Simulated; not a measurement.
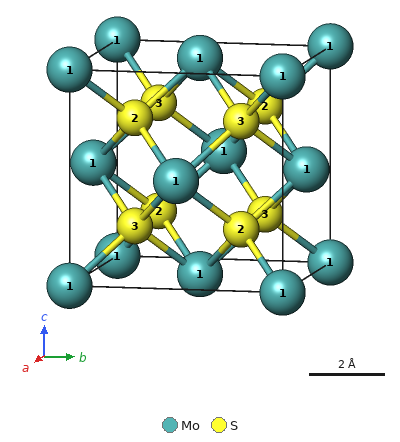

Fig. 1: The structure (ball-and-stick view of the cell 4 times as large as that of the calculation, set on its symmetry axes, seen slightly off an axis; atoms are numbered from 1 in the order of the input). An atom can appear more than once, as a periodic image. Near neighbours in the periodic cell (some may lie outside the picture): Mo has 8 S at 2.54 Å; S has 4 Mo at 2.54 Å.

Single-point calculation of MoS2

- system: MoS2 (3 atoms in the cell)
- method: DFT, LDA, plane waves, PAW, no spin polarisation

The structure was built on a prototype by a generator. The geometry comes from this level: r2SCAN. It belongs to a series of runs on one base structure; here: drawn settings. Figures and captions count atoms from 1; the log counts them from 0 in places.

What the program printed
```
Engine: dft, aarch64-unknown-linux-gnu
Pseudopotentials: kind: paw
Pseudopotential: Mo, paw, valence charge 14, recommended cutoff 420 eV (normal), Mo.paw
Pseudopotential: S, paw, valence charge 6, recommended cutoff 420 eV (normal), S.paw
Functional definition: SPW92
  exchange = slater_x
  correlation = pw_c
Crystal: 3 atoms, lattice volume = 50.431 Å³
Basis set: ecut = 420 eV, 965 PW (Γ)
Bands: 17, of which v1, the nominal top of the filled ones, is band 13 counted from 1 (12 counted from 0)
Symmetry: 48 space group operations
Space group: Fm-3m (ITA 225), of the structure as read, at distance tolerance 3.7e-5 Å
k-points: 29 of 512
Non-local potential: Mo, projectors of the file, l = 0: 3, l = 1: 2, l = 2: 2, l = 3: 1
Non-local potential: S, projectors of the file, l = 0: 2, l = 1: 2, l = 2: 2
PAW form: soft (Blöchl's): semilocal exchange-correlation on the pseudo side does not see the compensation charge
PAW frozen core: Mo, regenerated for the run's functional, and the local potential with it (the file was generated under x = pbe(κ = 0.804, μ = 0.2195149727645171), c = pbe(β = 0.06672455060314922))
PAW frozen core: S, regenerated for the run's functional, and the local potential with it (the file was generated under x = pbe(κ = 0.804, μ = 0.2195149727645171), c = pbe(β = 0.06672455060314922))
PAW one-centre angular grid: Mo, 590 points (default); XC on 64 Gauss nodes
PAW one-centre angular grid: S, 110 points (default); XC on 64 Gauss nodes
Initial density: superposition of atomic densities (neutral atoms: chi_scale 0, normalization atom), corrected by the library's trained network
Initial wavefunctions: pseudopotential atomic-orbital guess
Functional: x = slater, c = lda
SCF iter   1: F=—  HF=-6582.745497 eV  |F-HF|=—  |Δ(HF+E_count)|=         —  Δρ=1.30e-2  dr2=1.13e-1  ethr=1.77e-3  ⟨swp⟩=6.0  Hψ=2715  notcnv=0
preconditioner: auto → LDOS  [metal: Δε(μ)=0.031 eV  Ē_g=7.668 eV  σ=0.020 eV  W_gap=0.36  n_scr=14 (ndim 8)  ℏωp=22.2 eV  f_vac=0.026  D(μ)=5.47/eV (n_scr^D=64)  β→1.0]
SCF iter   2: F=—  HF=-6582.733003 eV  |F-HF|=—  |Δ(HF+E_count)|=   1.25e-2  Δρ=4.85e-3  dr2=1.35e-2  ethr=4.34e-4  ⟨swp⟩=2.0  Hψ=795  notcnv=0
SCF iter   3: F=—  HF=-6582.731466 eV  |F-HF|=—  |Δ(HF+E_count)|=   1.54e-3  Δρ=1.49e-3  dr2=1.83e-3  ethr=5.21e-5  ⟨swp⟩=1.2  Hψ=500  notcnv=0
SCF iter   4: F=—  HF=-6582.731169 eV  |F-HF|=—  |Δ(HF+E_count)|=   2.98e-4  Δρ=3.40e-4  dr2=2.58e-5  ethr=7.05e-6  ⟨swp⟩=2.8  Hψ=909  notcnv=0
SCF iter   5: F=—  HF=-6582.731163 eV  |F-HF|=—  |Δ(HF+E_count)|=   5.65e-6  Δρ=6.81e-5  dr2=2.85e-6  ethr=9.93e-8  ⟨swp⟩=2.0  Hψ=863  notcnv=0
SCF iter   6: F=—  HF=-6582.731167 eV  |F-HF|=—  |Δ(HF+E_count)|=   4.48e-6  Δρ=1.36e-5  dr2=1.75e-7  ethr=1.10e-8  ⟨swp⟩=3.0  Hψ=909  notcnv=0
SCF iter   7: F=—  HF=-6582.731167 eV  |F-HF|=—  |Δ(HF+E_count)|=   2.59e-8  Δρ=1.99e-6  dr2=2.35e-9  ethr=6.73e-10  ⟨swp⟩=2.0  Hψ=554  notcnv=0
SCF iter   8: F=—  HF=-6582.731167 eV  |F-HF|=—  |Δ(HF+E_count)|=  4.18e-11  Δρ=2.18e-7  dr2=1.76e-11  ethr=9.04e-12  ⟨swp⟩=2.0  Hψ=699  notcnv=0
SCF iter   9: F=-6582.731167 eV  HF=-6582.731167 eV  |F-HF|=9.09e-13  |Δ(HF+E_count)|=  5.46e-12  Δρ=3.79e-8  dr2=7.97e-13  ethr=1.00e-12  ⟨swp⟩=2.3  Hψ=995  notcnv=0
SCF 1 converged in 9 iterations: F = -6582.731167 eV  dr2 = 7.97e-13
  greatest PAW one-centre occupation: 0.999 electrons in one spin orbital (limit 2), on the Mo atom at site 0 (counted from 0), in its partial waves of l = 0
NSCF: frozen V_eff on 29 k-points
output.optics: what the bands over the 60 summed would add to eps1, eps2 and the energy-loss function is held between a lower and an upper bound (11 Lanczos steps). eps1, eps2 and their loss function (loss_summed_bands) are given on every row as the summed bands alone make them. Along an axis, on a row where the two bounds hold the loss function to about 1 % of the greater of itself and 0.5 % of |1/eps|, its cell (loss_completed) is given, with the completed eps1 and eps2 that it is formed of (a cell that is left empty reads nan in the table and null in the record). The two bounds hold it so along every axis on all 561 rows up to 30.000 eV. Under auto the run first worked up to 34.791 eV and, since the loss function's greatest value, with its upper flank down to half of it, did not stand under that energy, then up to 39.413 eV. The run works to bound the rows up to 39.413 eV and no higher ones: a peak of the loss function over that energy may be left empty with no warning. To have the run work for it, set output.optics.bands.spectra_wanted_up_to to a higher energy. perfect_screening_sum, loss_f_sum_n_eff and, beside carriers, perfect_screening_limit are those of loss_summed_bands: over the bounded function the two sums would run over rows that are not all bounded, and lack what the bands left out lay past the top of the energy grid. Bounded is said of the bands left out alone, which are those that the basis at basis.ecutwfc holds: it says nothing of that cutoff, of the k-point mesh, of what the sum inside its cells errs by (eps2_relative_error), of the factors of all_electron_strengths, nor of how far the SCF is converged
SCF converged after 9 iterations
Free energy (F): -6582.731167 eV
Harris-Foulkes:  -6582.731167 eV  (|F-HF|=9.09e-13)
Internal energy: -6582.726079 eV  (E = F + TS)
E sigma→0 (E₀):  -6582.728623 eV
Entropy (-TS):   -0.005088 eV (-1.696 meV/atom)
Fermi energy:    11.771721 eV
--- Per-component energies (eV) ---
  E_band       = -124.972425
  E_kinetic    = 656.250127
  E_local      = -1393.473258  (includes V_loc(G=0)·N_el)
  E_nonlocal   = 207.567961
  E_hartree    = 483.587704
  E_xc         = -374.938369
  E_vxc        = -404.155780  (∫ρ·V_xc dr)
  E_paw        = -4226.944394  (= ΣΔE_a)
  E_vpaw       = -158.336904  (= ΣTr[D̂ρ^β])
  E_aug_tail   = 0.000044  (compensation charges beyond the density's cutoff)
  E_ewald      = -1935.555105
  E_core_change = 0.779211  (= ΣΔE_core)
  E_smearing   = -0.005088  (= −TS)
  E_closure    = 0.000000  (closes the sum)
  Σ components = -6582.731167   (vs F -6582.731167, Δ=0.00e0)
--- Band table (eV; the first three rows and the last of 29) ---
  k-point 0: bands = ["-49.1253", "-23.2695", "-23.2695", "-23.2695", "-3.5651", "1.0319", "5.7129", "5.7129", "5.7129", "10.7820", "10.7820", "11.2523", "11.2523", "11.2523", "15.9789", "15.9789", "15.9789"]
  k-point 1: bands = ["-49.1251", "-23.2754", "-23.2704", "-23.2704", "-3.4055", "0.6875", "5.8278", "5.8278", "6.2336", "10.0545", "10.0545", "10.7144", "11.8741", "11.8741", "14.6293", "15.4828", "15.4828"]
  k-point 2: bands = ["-49.1246", "-23.2897", "-23.2725", "-23.2725", "-2.9613", "-0.0231", "6.1284", "6.1284", "7.3409", "9.3327", "9.3327", "9.5506", "12.0280", "12.0280", "13.5107", "15.2990", "15.2990"]
  k-point 28: bands = ["-49.1233", "-23.2971", "-23.2971", "-23.2835", "-1.2965", "-1.2965", "5.2103", "5.3806", "8.0153", "8.0153", "9.3192", "11.6531", "12.2000", "12.3484", "13.7370", "13.7370", "15.7031"]
```

File optics_head.txt
```
# E[eV]	eps2_interband_xx	eps2_interband_yy	eps2_interband_zz	eps2_interband_xy	eps2_interband_xz	eps2_interband_yz	eps1_interband_xx	eps1_interband_yy	eps1_interband_zz	eps1_interband_xy	eps1_interband_xz	eps1_interband_yz	eps2_xx	eps2_yy	eps2_zz	eps2_xy	eps2_xz	eps2_yz	eps1_xx	eps1_yy	eps1_zz	eps1
# format = dft-optics/6
# intraband_term = drude
# n_periodic_directions = 3
# eps1_interband_at_0(xx yy zz xy xz yz) = 872.799305 872.799305 872.799305 0.000000 0.000000 -0.000000
# eps1_interband_at_0_completed(xx yy zz) = 872.810063 872.810063 872.810063
# k_sum = mesh_points (output.optics.kdotp_interpolation: off)
# f_sum_interband_n_eff(xx yy zz) = 21.003848 21.003848 21.003848
# f_sum_interband_n_eff_momentum_only(xx yy zz) = 22.054997 22.054997 22.054997
# fermi_ev = 11.771721
# fermi_mp_grid = 8 8 8
# fermi_mp_shift = 0 0 0
# occupation_method = fermi_dirac
# smearing_width_ev = 2e-2
# intraband_participation_number = 126.467647 of 512 mesh points
# intraband_mesh_spread = 2.297783
# drude_damping_ev = 2e-1
# drude_plasma_energy_squared_ev2(xx yy zz xy xz yz) = 21.507362 21.507362 21.507362 -0.000000 -0.000000 -0.000000
# drude_plasma_energy_ev(xx yy zz) = 4.637603 4.637603 4.637603
# intraband_mesh_error_estimate(xx yy zz lowest highest) = -0.205580 -0.205580 -0.205580 -0.205580 -0.205580
# f_sum_intraband_n_eff(xx yy zz) = 0.786630 0.786630 0.786630
# unresolved_interband_energy_squared_ev2(xx yy zz xy xz yz) = 0.134095 0.134095 0.134095 0.000000 0.000000 0.000000
# f_sum_unresolved_interband_n_eff(xx yy zz) = 0.004905 0.004905 0.004905
# f_sum_n_eff(xx yy zz) = 21.795383 21.795383 21.795383 of n_electrons = 26.000000
# loss_f_sum_n_eff(xx yy zz) = 21.794401 21.794401 21.794401
# perfect_screening_sum(xx yy zz) = 0.999999 0.999999 0.999999
# perfect_screening_sum_on_rows(xx yy zz) = 1.000877 1.000877 1.000877
# perfect_screening_limit(xx yy zz) = 1.000000 1.000000 1.000000
# the maxima of the summed bands' own loss function (the loss_summed_bands columns) are measured between the rows too: peak_sampling_summed_bands says what part of their heights the rows count for, and missed_extrema_summed_bands lists those of which they count for under four fifths, the half width
# peak_sampling_summed_bands_xx(least_part_sampled least_sampled_at_ev n_extrema n_missed) = 9.587576e-1 2.374656759108657 83 0
# peak_sampling_summed_bands_yy(least_part_sampled least_sampled_at_ev n_extrema n_missed) = 9.587576e-1 2.3746567591086576 83 0
# peak_sampling_summed_bands_zz(least_part_sampled least_sampled_at_ev n_extrema n_missed) = 9.587576e-1 2.374656759108657 83 0
# peak_sampling_completed and missed_extrema_completed say the same of the loss function that is bounded in the bands left out (the loss_completed columns), of its maxima between two points that are bounded alone
# peak_sampling_completed_xx(least_part_sampled least_sampled_at_ev n_extrema n_missed) = 9.590947e-1 2.3745488916761457 83 0
# peak_sampling_completed_yy(least_part_sampled least_sampled_at_ev n_extrema n_missed) = 9.590947e-1 2.374548891676146 83 0
# peak_sampling_completed_zz(least_part_sampled least_sampled_at_ev n_extrema n_missed) = 9.590947e-1 2.3745488916761452 83 0
# n_bands = 60
# n_bands_set_by = photon_energy
# the loss_summed_bands columns' heights are not shown to be converged in n_bands (drawn for output.optics.bands)
# valid_up_to_ev = 41.007722
# evaluated_top_ev = 106.450000
# all_electron_strengths = true
# band_completion = completed
# the eps1, eps2 and loss_summed_bands columns, and eps_inf_summed_bands or eps1_interband_at_0, are the summed bands' own on every row. eps_inf is eps_inf_completed where that is given along all three axes. loss_summed_bands is the loss function of that eps1 and eps2 (beside carriers the total's).
# response = whole
# tolerance = 0.01
# method = lanczos_chains
# lanczos_steps = 11
# chains_run = together
# ended_by = wanted_rows_settled
# boundable_up_to_ev = 40.584138
# wanted_up_to_ev = 39.412500
# the run works to bound the rows up to wanted_up_to_ev and no higher ones, so that a peak of the completed columns over that energy may read nan with no warning: a higher spectra_wanted_up_to under output.optics.bands (a deck at auto types it in the place of auto) has the run work for it too
# bound_at_0(xx yy zz) = bounded bounded bounded
# rows_by_bound_xx(bounded bounds_too_wide limited_by_band_error limited_by_mesh_spread above_boundable_range not_finite) = 561 0 0 0 0 0
# rows_by_bound_yy(bounded bounds_too_wide limited_by_band_error limited_by_mesh_spread above_boundable_range not_finite) = 561 0 0 0 0 0
# rows_by_bound_zz(bounded bounds_too_wide limited_by_band_error limited_by_mesh_spread above_boundable_range not_finite) = 561 0 0 0 0 0
# bounded_ranges_ev_xx = 2.000000-30.000000
# bounded_ranges_ev_yy = 2.000000-30.000000
# bounded_ranges_ev_zz = 2.000000-30.000000
```

This output came from the following input.

Input
```yaml
crystal:
  lattice:
    - [0.0, 2.9323968553, 2.9323968553]
    - [2.9323968553, 0.0, 2.9323968553]
    - [2.9323968553, 2.9323968553, 0.0]
  atoms:
    - { symbol: Mo, position: [0.0, 0.0, 0.0] }
    - { symbol: S, position: [0.25, 0.25, 0.25] }
    - { symbol: S, position: [0.75, 0.75, 0.75] }
kpoints:
  mp_grid: { grid: [8, 8, 8] }
hamiltonian:
  xc: lda
scf:
  occupations: { method: fermi_dirac, width: 0.02 }
output:
  optics:
    e_range: [2, 30]
    de: 0.05
    sigma: 0.05
    scissors: 0
    scheme: fermi_dirac
    drude_damping: 0.2
    bands: auto
    kdotp_interpolation: "off"
```

Command:
```bash
dft run input.yaml --threads 4 --pin off --max-ram 3686MiB --backend cpu --events-out ev --progress --plain --runs-dir out
```

Results in brief

```tsv
quantity	value
outcome	converged
space group (tolerance 0.01 Å)	Fm-3m (225)
electrons treated	26
free energy	−6582.7312 eV
Fermi energy	11.772 eV
band gap	none (metallic)
hardware	4 threads of Arm Neoverse V2, 24 GiB of memory available, shared host
wall time	10 s (CPU time 38 s)
peak memory	0.4 GiB
```

Remarks

Settings noted for this run: drawn settings. The program warns: the optical spectrum is taken on partly filled bands.
